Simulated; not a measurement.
# Transmission past a defect: Ir wire along [110], 3 atoms a period, Fe placed on top of one Ir

Aim: how much does this defect scatter, and at which energies?

Method: DFT PBE, plane waves, PAW; relaxation of a wire's period, in the first sound run; inputs show where later runs differ.

**1. Starting point**

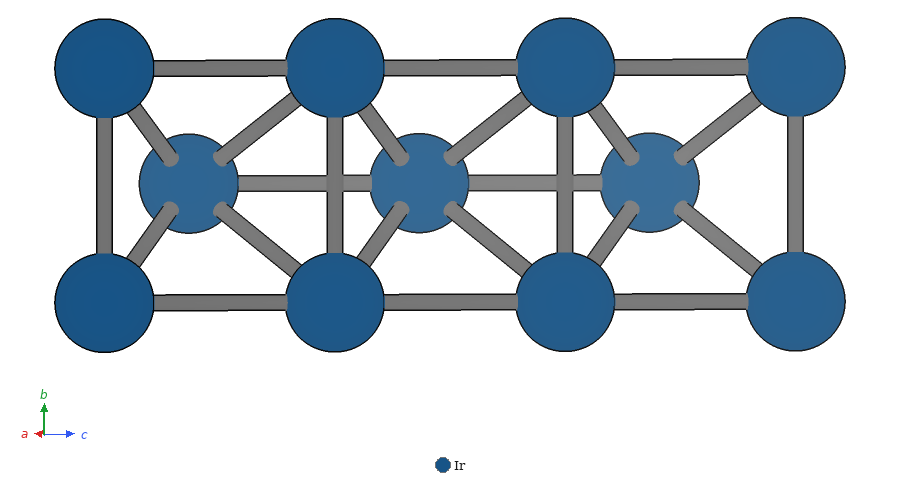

The cell as given, from the side, with the c axis across the page (iridium blue). 1×1×3 cells are drawn. Some periodic images of atoms are drawn too.

The cell holds 3 atoms: 3 Ir. Cell: a = 8.735 Å, b = 9.537 Å, c = 2.737 Å, α = 90.0°, β = 90.0°, γ = 90.0°. Vacuum lies along a and b. The structure's axis is c.

**2. The relaxed wire**

Band widths follow the bond lengths, so the wire is relaxed first. The atoms and the third cell vector are free; the box across stays fixed as vacuum. Moments are seeded so that a magnetic state can form if it lies lower. A Fermi-Dirac smearing is set since the result may be a metal. The pressure printed is a third of the stress's trace over the whole box, vacuum included; only the stress along the axis is relaxed.

Input file input.yaml:

```yaml
crystal:
  lattice:
    - [8.735, 0.0, 0.0]
    - [0.0, 9.537, 0.0]
    - [0.0, 0.0, 2.7365032432]
  atoms:
    - { symbol: Ir, position: [0.389238695, 0.356506239, 0.0], spin: 0.8 }
    - { symbol: Ir, position: [0.610761305, 0.499973956, 0.5], spin: 0.8 }
    - { symbol: Ir, position: [0.389238695, 0.643441674, 0.0], spin: 0.8 }
magnetization:
  spin_polarized: true
kpoints:
  mp_grid: { grid: [1, 1, 30] }
scf:
  occupations: { method: fermi_dirac, width: 0.05 }
hamiltonian:
  xc: pbe
relax:
  cell: { fix: [a, b, alpha, beta, gamma] }
  max_steps: 60
```

Launch:

```console
> dft run input.yaml --threads 4 --pin off --max-ram 16384MiB --backend cpu --events-out ev --progress --plain --runs-dir out
```

Numbers of over 12 decimals in the logs are rounded to 6 here.

The program printed:

```text
Engine: dft, aarch64-unknown-linux-gnu
Pseudopotentials: kind: paw
Pseudopotential: Ir, paw, valence charge 17, recommended cutoff 420 eV (normal), Ir.paw
Functional definition: PBE
  parameter kappa = 0.804
  parameter beta = 0.066725
  exchange = pbe_x(kappa = kappa, mu = beta*pi^2/3)
  correlation = pbe_c(beta = beta)
Crystal: 3 atoms, lattice volume = 227.966 Å³
Basis set: ecut = 420 eV, 4483 PW (Γ), exchange–correlation on 120×128×40 points (8 copies of the dense FFT grid, shifted against one another)
Bands: 33, of which v1, the nominal top of the filled ones, is band 26 counted from 1 (25 counted from 0)
Symmetry: 4 space group operations
Space group: Pmm2 (ITA 25), of the structure as read, at distance tolerance 6.1e-5 Å
Magnetic group: BNS 25.57 (UNI 155), of the structure as read, at distance tolerance 6.1e-5 Å
k-points: 16 of 30
Non-local potential: Ir, projectors of the file, l = 0: 3, l = 1: 2, l = 2: 2, l = 3: 1
PAW form: soft (Blöchl's): semilocal exchange-correlation on the pseudo side does not see the compensation charge
PAW one-centre angular grid: Ir, 590 points (default); XC on 64 Gauss nodes
Initial density: superposition of atomic densities (neutral atoms: chi_scale 0, normalization atom)
Starting moments: Σ|m| = 2.4 μB on 3 of 3 sites
Initial wavefunctions: pseudopotential atomic-orbital guess
Functional: x = pbe(κ = 0.804, μ = 0.219515), c = pbe(β = 0.066725)
SCF iter   1: F=—  HF=-35797.259529 eV  |F-HF|=—  |Δ(HF+E_count)|=         —  Δρ=1.41e-2 (↑1.19e-2 ↓1.41e-2)  dr2=3.10e0  dr2_m=4.08e-2  M=2.254 μB ∫|m|=2.260 μB  β_m=0.30  ethr=3.10e-3  ⟨swp⟩=6.9  Hψ=4540  notcnv=0
Mixer restart at iter 1: flushing history
preconditioner: auto → LDOS  [metal: Δε(μ)=0.010 eV  Ē_g=4.973 eV  σ=0.050 eV  W_gap=0.05  n_scr=30 (ndim 8)  ℏωp=12.8 eV  f_vac=0.603  D(μ)=10.84/eV (n_scr^D=98)]
spin=Collinear: LDOS preconditioning applied to the charge; magnetization (m = ρ↑ − ρ↓) channel mixes plain (no charge-response kernel on spin).
SCF iter   2: F=—  HF=-35797.253290 eV  |F-HF|=—  |Δ(HF+E_count)|=   6.24e-3  Δρ=8.50e-3 (↑7.67e-3 ↓8.50e-3)  dr2=6.55e-1  dr2_m=2.57e-2  M=2.258 μB ∫|m|=2.267 μB  β_m=0.41  ethr=3.10e-3  ⟨swp⟩=2.0  Hψ=1913  notcnv=0  defer=19
SCF iter   3: F=—  HF=-35797.547884 eV  |F-HF|=—  |Δ(HF+E_count)|=   2.95e-1  Δρ=4.23e-3 (↑3.85e-3 ↓4.23e-3)  dr2=7.34e-2  dr2_m=8.64e-3  M=2.254 μB ∫|m|=2.276 μB  β_m=0.69  ethr=1.28e-3  ⟨swp⟩=2.0  Hψ=1700  notcnv=0  defer=19
SCF iter   4: F=—  HF=-35797.686121 eV  |F-HF|=—  |Δ(HF+E_count)|=         —  Δρ=2.30e-3 (↑1.70e-3 ↓2.30e-3)  dr2=1.41e-2  dr2_m=6.20e-3  M=2.170 μB ∫|m|=2.214 μB  β_m=0.69  ethr=1.44e-4  ⟨swp⟩=2.7  Hψ=1903  notcnv=0  defer=20
SCF iter   5: F=—  HF=-35797.688421 eV  |F-HF|=—  |Δ(HF+E_count)|=   2.30e-3  Δρ=1.13e-3 (↑8.14e-4 ↓1.13e-3)  dr2=1.18e-3  dr2_m=1.69e-3  M=2.188 μB ∫|m|=2.235 μB  β_m=0.84  ethr=2.77e-5  ⟨swp⟩=2.2  Hψ=1757  notcnv=0  defer=21
SCF iter   6: F=—  HF=-35797.690649 eV  |F-HF|=—  |Δ(HF+E_count)|=   2.23e-3  Δρ=3.92e-4 (↑2.77e-4 ↓3.92e-4)  dr2=5.08e-4  dr2_m=1.48e-4  M=2.214 μB ∫|m|=2.264 μB  β_m=0.81  ethr=2.31e-6  ⟨swp⟩=2.4  Hψ=2227  notcnv=0  defer=21
SCF iter   7: F=—  HF=-35797.690716 eV  |F-HF|=—  |Δ(HF+E_count)|=   6.66e-5  Δρ=2.53e-4 (↑2.53e-4 ↓2.17e-4)  dr2=4.64e-5  dr2_m=1.04e-4  M=2.238 μB ∫|m|=2.290 μB  β_m=0.91  ethr=9.96e-7  ⟨swp⟩=2.3  Hψ=1819  notcnv=0  defer=21
SCF iter   8: F=—  HF=-35797.690832 eV  |F-HF|=—  |Δ(HF+E_count)|=   1.17e-4  Δρ=1.34e-4 (↑1.34e-4 ↓1.13e-4)  dr2=3.65e-5  dr2_m=2.60e-5  M=2.275 μB ∫|m|=2.328 μB  β_m=0.91  ethr=9.10e-8  ⟨swp⟩=3.0  Hψ=2305  notcnv=0  defer=21
SCF iter   9: F=—  HF=-35797.690843 eV  |F-HF|=—  |Δ(HF+E_count)|=   1.03e-5  Δρ=6.86e-5 (↑6.17e-5 ↓6.86e-5)  dr2=1.62e-5  dr2_m=6.78e-6  M=2.298 μB ∫|m|=2.351 μB  β_m=0.92  ethr=7.15e-8  ⟨swp⟩=2.0  Hψ=1802  notcnv=0  defer=21
SCF iter  10: F=—  HF=-35797.690847 eV  |F-HF|=—  |Δ(HF+E_count)|=   4.68e-6  Δρ=3.62e-5 (↑3.62e-5 ↓3.46e-5)  dr2=2.39e-6  dr2_m=2.19e-6  M=2.311 μB ∫|m|=2.366 μB  β_m=0.96  ethr=3.18e-8  ⟨swp⟩=2.4  Hψ=1852  notcnv=0  defer=21
SCF iter  11: F=—  HF=-35797.690849 eV  |F-HF|=—  |Δ(HF+E_count)|=   1.72e-6  Δρ=1.94e-5 (↑1.94e-5 ↓1.20e-5)  dr2=1.15e-6  dr2_m=3.92e-7  M=2.318 μB ∫|m|=2.373 μB  β_m=0.97  ethr=4.68e-9  ⟨swp⟩=2.2  Hψ=1906  notcnv=0  defer=21
SCF iter  12: F=—  HF=-35797.690849 eV  |F-HF|=—  |Δ(HF+E_count)|=   2.07e-7  Δρ=7.55e-6 (↑7.42e-6 ↓7.55e-6)  dr2=1.36e-7  dr2_m=9.08e-8  M=2.321 μB ∫|m|=2.376 μB  β_m=0.99  ethr=2.25e-9  ⟨swp⟩=2.4  Hψ=1890  notcnv=0  defer=21
SCF iter  13: F=—  HF=-35797.690849 eV  |F-HF|=—  |Δ(HF+E_count)|=   1.14e-7  Δρ=2.65e-6 (↑2.65e-6 ↓2.39e-6)  dr2=2.61e-8  dr2_m=8.37e-9  M=2.322 μB ∫|m|=2.377 μB  β_m=0.99  ethr=2.66e-10  ⟨swp⟩=2.0  Hψ=1819  notcnv=0  defer=21
SCF iter  14: F=-35797.690849 eV  HF=-35797.690849 eV  |F-HF|=7.71e-9  |Δ(HF+E_count)|=   1.25e-8  Δρ=1.30e-6 (↑9.97e-7 ↓1.30e-6)  dr2=1.09e-8  dr2_m=8.07e-10  M=2.322 μB ∫|m|=2.377 μB  ethr=5.11e-11  ⟨swp⟩=2.0  Hψ=3799  notcnv=0
SCF 1 converged in 14 iterations: F = -35797.690849 eV  dr2 = 1.09e-8
  greatest PAW one-centre occupation: 1.000 electrons in one spin orbital (limit 2), on the Ir atom at site 1 (counted from 0), in its partial waves of l = 0
relax step   1: F+E_penalty+E_count = -35797.69084944 eV  Δ(F+E_penalty+E_count) = +0.000e0 eV  max|allowed force component| = 2.908e0 eV/Å  Δτ_max = 0.0000 Å  P = -6.184 GPa  Ω = 227.966 Å³  fix = [a, b, alpha, beta, gamma]  reactions: a -4.018, b -5.122 GPa  (14 SCF iters, dr2 threshold 1.00e-7 eV, accepted)
Crystal: 3 atoms, lattice volume = 221.118 Å³
Basis set: ecut = 420 eV, 4355 PW (Γ), exchange–correlation on 120×128×40 points (8 copies of the dense FFT grid, shifted against one another)
Initial density: handed on by an earlier stage of this run
Starting moments: Σ|m| = 2.4 μB on 3 of 3 sites; this step starts from the density that it was given
Initial wavefunctions: those handed on with the density
iter 1 solved again at ethr=9.96e-4 eV; its pass at ethr=3.10e-3 eV (dr2=5.08e-1 eV) is discarded
SCF iter   1: F=—  HF=-35798.601279 eV  |F-HF|=—  |Δ(HF+E_count)|=         —  Δρ=1.49e-2 (↑1.49e-2 ↓1.43e-2)  dr2=5.21e-1  dr2_m=2.24e-1  M=1.140 μB ∫|m|=1.200 μB  β_m=0.30  ethr=9.96e-4  ⟨swp⟩=1.1  Hψ=5727  notcnv=0
preconditioner: auto → LDOS  [metal: Δε(μ)=0.035 eV  Ē_g=5.987 eV  σ=0.050 eV  W_gap=0.17  n_scr=30 (ndim 8)  ℏωp=13.0 eV  f_vac=0.650  D(μ)=5.16/eV (n_scr^D=26)]
spin=Collinear: LDOS preconditioning applied to the charge; magnetization (m = ρ↑ − ρ↓) channel mixes plain (no charge-response kernel on spin).
[...]
relax step   6: F+E_penalty+E_count = -35798.87598538 eV  Δ(F+E_penalty+E_count) = -1.787e-3 eV  max|allowed force component| = 2.288e-1 eV/Å  Δτ_max = 0.0221 Å  P = +0.442 GPa  Ω = 207.009 Å³  energy of the carried Pulay correction = +1.863e-3 eV  fix = [a, b, alpha, beta, gamma]  reactions: a +0.304, b +0.450 GPa  (12 SCF iters, dr2 threshold 3.00e-7 eV, accepted)
[...]
relax step   7: F+E_penalty+E_count = -35798.87839182 eV  Δ(F+E_penalty+E_count) = -2.406e-3 eV  max|allowed force component| = 2.408e-2 eV/Å  Δτ_max = 0.0087 Å  P = +0.055 GPa  Ω = 207.386 Å³  energy of the carried Pulay correction = +1.828e-3 eV  fix = [a, b, alpha, beta, gamma]  reactions: a -0.010, b +0.207 GPa  (9 SCF iters, dr2 threshold 3.00e-7 eV, accepted)
[...]
relax step   8: F+E_penalty+E_count = -35798.87848980 eV  Δ(F+E_penalty+E_count) = -9.798e-5 eV  max|allowed force component| = 9.032e-3 eV/Å  Δτ_max = 0.0037 Å  P = +0.044 GPa  Ω = 207.050 Å³  energy of the carried Pulay correction = +1.860e-3 eV  fix = [a, b, alpha, beta, gamma]  reactions: a -0.042, b +0.145 GPa  (11 SCF iters, dr2 threshold 3.62e-8 eV, accepted)
Basis set: ecut = 420 eV, 3999 PW (Γ), exchange–correlation on 120×128×36 points (8 copies of the dense FFT grid, shifted against one another)
Initial wavefunctions: pseudopotential atomic-orbital guess (no wavefunctions were taken with the density)
iter 1 solved again at ethr=3.85e-6 eV; its pass at ethr=3.10e-3 eV (dr2=1.97e-3 eV) is discarded
SCF iter   1: F=—  HF=-35798.874731 eV  |F-HF|=—  |Δ(HF+E_count)|=         —  Δρ=1.14e-4 (↑1.14e-4 ↓1.14e-4)  dr2=2.59e-5  dr2_m=2.73e-11  M=-0.000 μB ∫|m|=0.000 μB  β_m=0.65  ethr=3.85e-6  ⟨swp⟩=3.0  Hψ=7294  notcnv=0
eigensolver tolerance schedule: the retry pair's looser diagonalisation over-reported the residual by 74.93 of it (diagonalisation noise at 0.10 of the residual, at the tolerance the schedule requests for it); recorded, not acted on — ethr = c·dr2/N_el stays at c = 1.0e-1
preconditioner: auto → LDOS  [metal: Δε(μ)=0.047 eV  Ē_g=5.862 eV  σ=0.050 eV  W_gap=0.23  n_scr=16 (ndim 8)  ℏωp=13.4 eV  f_vac=0.625  D(μ)=5.89/eV (n_scr^D=36)]
spin=Collinear: LDOS preconditioning applied to the charge; magnetization (m = ρ↑ − ρ↓) channel mixes plain (no charge-response kernel on spin).
SCF iter   2: F=—  HF=-35798.874880 eV  |F-HF|=—  |Δ(HF+E_count)|=   1.49e-4  Δρ=3.67e-5 (↑3.67e-5 ↓3.67e-5)  dr2=1.83e-6  dr2_m=1.38e-11  M=-0.000 μB ∫|m|=0.000 μB  β_m=0.56  ethr=5.08e-8  ⟨swp⟩=2.9  Hψ=2072  notcnv=0
SCF iter   3: F=—  HF=-35798.874883 eV  |F-HF|=—  |Δ(HF+E_count)|=   2.54e-6  Δρ=1.10e-5 (↑1.10e-5 ↓1.10e-5)  dr2=5.02e-7  dr2_m=7.09e-12  M=-0.000 μB ∫|m|=0.000 μB  β_m=0.58  ethr=3.59e-9  ⟨swp⟩=2.0  Hψ=1494  notcnv=0
SCF iter   4: F=—  HF=-35798.874883 eV  |F-HF|=—  |Δ(HF+E_count)|=   2.43e-7  Δρ=3.66e-6 (↑3.66e-6 ↓3.62e-6)  dr2=6.52e-8  dr2_m=4.50e-12  M=-0.000 μB ∫|m|=0.000 μB  β_m=0.60  ethr=9.85e-10  ⟨swp⟩=2.0  Hψ=1457  notcnv=0
SCF iter   5: F=—  HF=-35798.874883 eV  |F-HF|=—  |Δ(HF+E_count)|=   3.47e-8  Δρ=1.26e-6 (↑1.26e-6 ↓1.24e-6)  dr2=1.22e-8  dr2_m=3.24e-12  M=-0.000 μB ∫|m|=0.000 μB  β_m=0.72  ethr=1.28e-10  ⟨swp⟩=2.0  Hψ=1508  notcnv=0
SCF iter   6: F=—  HF=-35798.874883 eV  |F-HF|=—  |Δ(HF+E_count)|=   7.84e-9  Δρ=2.65e-7 (↑2.65e-7 ↓2.47e-7)  dr2=7.93e-10  dr2_m=1.82e-12  M=-0.000 μB ∫|m|=0.000 μB  β_m=0.76  ethr=2.39e-11  ⟨swp⟩=2.0  Hψ=1485  notcnv=0
SCF iter   7: F=—  HF=-35798.874883 eV  |F-HF|=—  |Δ(HF+E_count)|=  9.17e-10  Δρ=9.99e-8 (↑9.99e-8 ↓8.39e-8)  dr2=8.86e-11  dr2_m=3.13e-12  M=-0.000 μB ∫|m|=0.000 μB  β_m=0.73  ethr=1.55e-12  ⟨swp⟩=2.2  Hψ=1675  notcnv=0
SCF iter   8: F=—  HF=-35798.874883 eV  |F-HF|=—  |Δ(HF+E_count)|=  2.91e-11  Δρ=5.15e-8 (↑4.74e-8 ↓5.15e-8)  dr2=9.28e-12  dr2_m=2.81e-12  M=-0.000 μB ∫|m|=0.000 μB  β_m=0.76  ethr=1.00e-12  ⟨swp⟩=2.0  Hψ=1371  notcnv=0
SCF iter   9: F=-35798.874883 eV  HF=-35798.874883 eV  |F-HF|=7.28e-12  |Δ(HF+E_count)|=    0.00e0  Δρ=2.56e-8 (↑2.56e-8 ↓1.77e-8)  dr2=3.17e-12  dr2_m=5.55e-13  M=-0.000 μB ∫|m|=0.000 μB  ethr=1.00e-12  ⟨swp⟩=5.0  Hψ=4689  notcnv=0
the starting moments were not kept: the SCF closed with an absolute magnetisation of 3.5e-5 μB, where they sum to 2.4 μB in size (3 sites). That is at most 0.1 of that sum.
SCF 9 converged in 9 iterations: F = -35798.874883 eV  dr2 = 3.17e-12
relax step   9: F+E_penalty+E_count = -35798.87488312 eV  Δ(F+E_penalty+E_count) = +3.607e-3 eV  max|allowed force component| = 9.457e-3 eV/Å  Δτ_max = 0.0000 Å  P = +0.053 GPa  Ω = 207.050 Å³  fix = [a, b, alpha, beta, gamma]  reactions: a -0.036, b +0.149 GPa  stress off target by 4.50e-2 GPa on what of the cell is left free  SCF on the basis re-selected at this cell (its energy is not comparable with the rows above)  (9 SCF iters)
basis re-selected at this cell: Δ(F+E_penalty+E_count) = +3.607e-3 eV, ΔP = +0.008 GPa vs the last step (what re-selecting the basis moved, of the pressure what is left beyond the Pulay correction that the steps carried, after the strain that the cell walked since its last selection, with what the two solves' SCF thresholds leave and, on support functions, any second-order correction that the steps lacked; it is no measure of the basis error at this ecutwfc). The dense FFT grid was sized anew with the basis: this SCF ran on 60×64×18 points, the steps before it on 60×64×20, so part of this shift can come from that change (see relax.cell in the input reference). [rest of the remark cut]
SCF converged after 9 iterations
Magnetization: -0.0000 μB (25.5000 up, 25.5000 down)
Absolute magnetization: 0.0000 μB (∫|ρ↑−ρ↓|, with the PAW one-centre terms)
Spin contamination: 0.0000 ħ² per cell (⟨S²⟩ above its minimum at these occupations)
Per-site moments (μB) at R_I (Å): [(-1.2589225516792121e-5, 1.022727), (-1.831280169165801e-6, 1.025237), (-1.2589225517093082e-5, 1.022727)]
Free energy (F): -35798.874883 eV
Harris-Foulkes:  -35798.874883 eV  (|F-HF|=7.28e-12)
Internal energy: -35798.825936 eV  (E = F + TS)
E sigma→0 (E₀):  -35798.850410 eV
Entropy (-TS):   -0.048947 eV (-16.316 meV/atom)
Fermi energy:    1.015615 eV
--- Per-component energies (eV) ---
  E_band       = -1451.475592
  E_kinetic    = 1862.776707
  E_local      = -18549.598422  (includes V_loc(G=0)·N_el)
  E_nonlocal   = 224.925800
  E_hartree    = 8298.980626
  E_xc         = -795.859389
  E_vxc        = -888.961832  (∫ρ·V_xc dr)
  E_paw        = -27672.177117  (= ΣΔE_a)
  E_vpaw       = -698.579235  (= ΣTr[D̂ρ^β])
  E_aug_tail   = 0.000189  (compensation charges beyond the density's cutoff)
  E_ewald      = 832.125669
  E_smearing   = -0.048947  (= −TS)
  E_closure    = -0.000000  (closes the sum)
  Σ components = -35798.874883   (vs F -35798.874883, Δ=0.00e0)
--- Forces (eV/Å), atoms counted from 1 ---
  atom   1  Ir     0.00133734     0.00945749     0.00000000
  atom   2  Ir    -0.00267057     0.00000000     0.00000000
  atom   3  Ir     0.00133734    -0.00945749     0.00000000
  max |Σ_I F_I| component: 4.11e-6 eV/Å
--- Stress (GPa, compression-positive) ---
       -0.036325       0.000000       0.000000
        0.000000       0.149461       0.000000
        0.000000       0.000000       0.045043
  P = ⅓ Tr σ = 0.0527 GPa (0.527 kbar)
--- Relaxed structure (8 steps of the walk, 8 accepted, 1 SCFs on fresh bases) ---
  F+E_penalty+E_count = -35798.87488312 eV   max|allowed force component| = 9.457e-3 eV/Å   (the final SCF, on the basis selected at the relaxed cell)
  cell:  # Å, volume = 207.0498 Å³
    - [8.735, 0.0, 0.0]
    - [0.0, 9.537, 0.0]
    - [0.0, 0.0, 2.485422]
  atoms:
    - { symbol: Ir, position: [0.388449, 0.369989, 0.0] }
    - { symbol: Ir, position: [0.612340, 0.499974, 0.5] }
    - { symbol: Ir, position: [0.388449, 0.629959, 0.0] }
```

It took 1.8 min on 4 threads of Arm Neoverse V1, shared host; peak memory 0.59 GiB; 6.9 min of CPU time.

Relaxation path:

| step | energy less that of the first step (eV) | largest force component (eV/Å) | pressure (GPa) | volume (Å³) |
| --- | --- | --- | --- | --- |
| 1 | 0.0000 | 2.9083 | -6.18 | 227.97 |
| 2 | -0.8235 | 2.6897 | 2.14 | 221.12 |
| 3 | -1.1334 | 0.6667 | -1.34 | 212.14 |
| 4 | -1.1829 | 0.2450 | -0.19 | 207.89 |
| 5 | -1.1833 | 0.1570 | -0.14 | 208.01 |
| 6 | -1.1851 | 0.2288 | 0.44 | 207.01 |
| 7 | -1.1875 | 0.0241 | 0.06 | 207.39 |
| 8 | -1.1876 | 0.0090 | 0.04 | 207.05 |
| 9* | -1.1840 | 0.0095 | 0.05 | 207.05 |

Relaxation steps marked * repeat the geometry before them on a plane-wave basis chosen anew for their cell, so energy and pressure can jump there.

The run keeps the 4 symmetry operations that it works with, so distortions that break them were not tested.

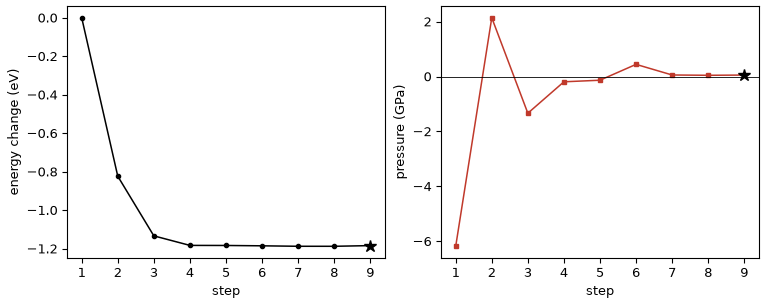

Energy and pressure along the relaxation. Stars mark steps on a basis chosen anew.

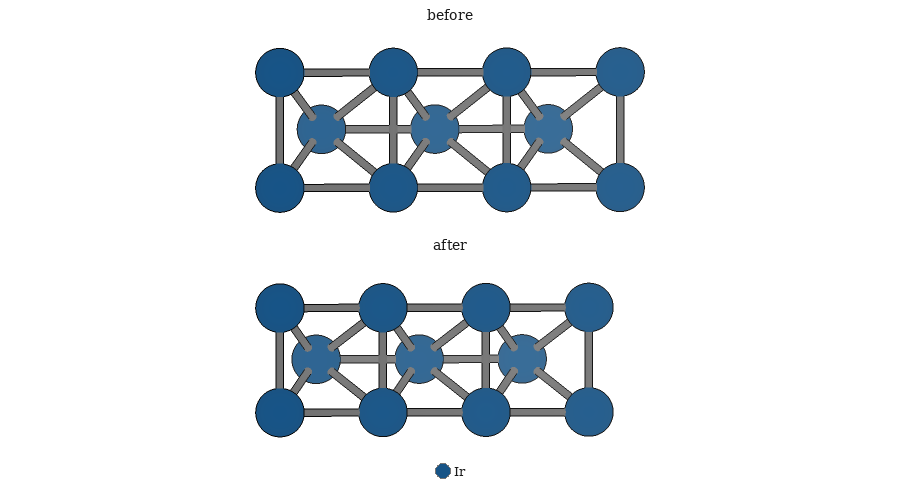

The structure before and after the relaxation, drawn at the same scale.

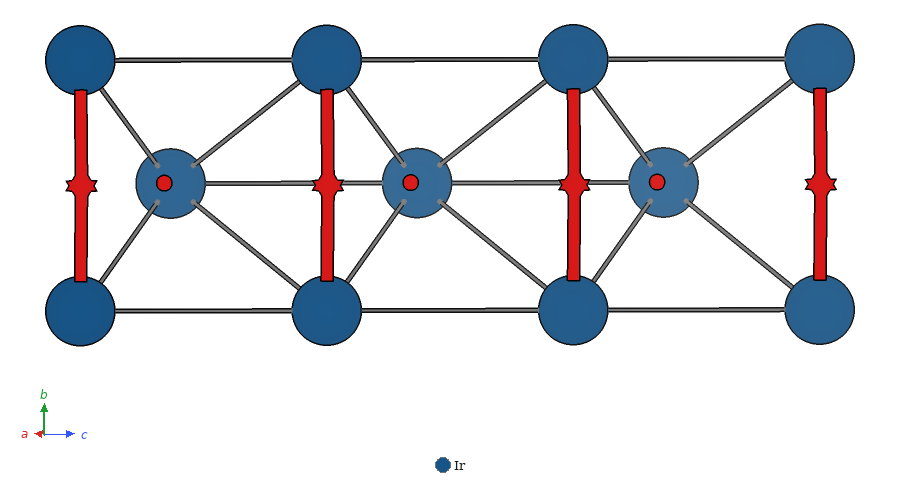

Displacements in the relaxation, exaggerated, measured against the changing cell; the longest in the cell stands for 0.13 Å. 1×1×3 cells are drawn. Some periodic images of atoms are drawn too.

| cell as run | before | after | change |
| --- | --- | --- | --- |
| c (Å) | 2.737 | 2.485 | -9.2 % |

The atoms that moved most (Å, along periodic axes as changes of fractional coordinates times the final cell, across vacuum about the mean position):

| atom | dx | dy | dz | length |
| --- | --- | --- | --- | --- |
| Ir3 | -0.007 | -0.129 | 0.000 | 0.129 |
| Ir1 | -0.007 | 0.129 | 0.000 | 0.129 |
| Ir2 | 0.014 | 0.000 | 0.000 | 0.014 |

The relaxed structure:

```xyz
3
Lattice="8.7350 0.0000 0.0000 0.0000 9.5370 0.0000 0.0000 0.0000 2.4854" Properties=species:S:1:pos:R:3
Ir    3.3931    3.5286    0.0000
Ir    5.3488    4.7683    1.2427
Ir    3.3931    6.0079    0.0000
```

Numbers from this step:

```yaml
energy_at_zero_smearing: -35798.8504 eV
cell_length_along_the_wire: 2.485 Å
```

The cell's length comes to 2.485 Å with no moment.

(Part 1 of 5 ends here.)

[Logs are printed without paths, hosts, clocks, repeated set-up lines and the standing remarks that a program may print on its own settings, such as how far it seeks lower states.]

[Hosts, paths, dates, database ids (printed as entryN), source tags and the programs' standing remarks are cut or masked in the printed files.]
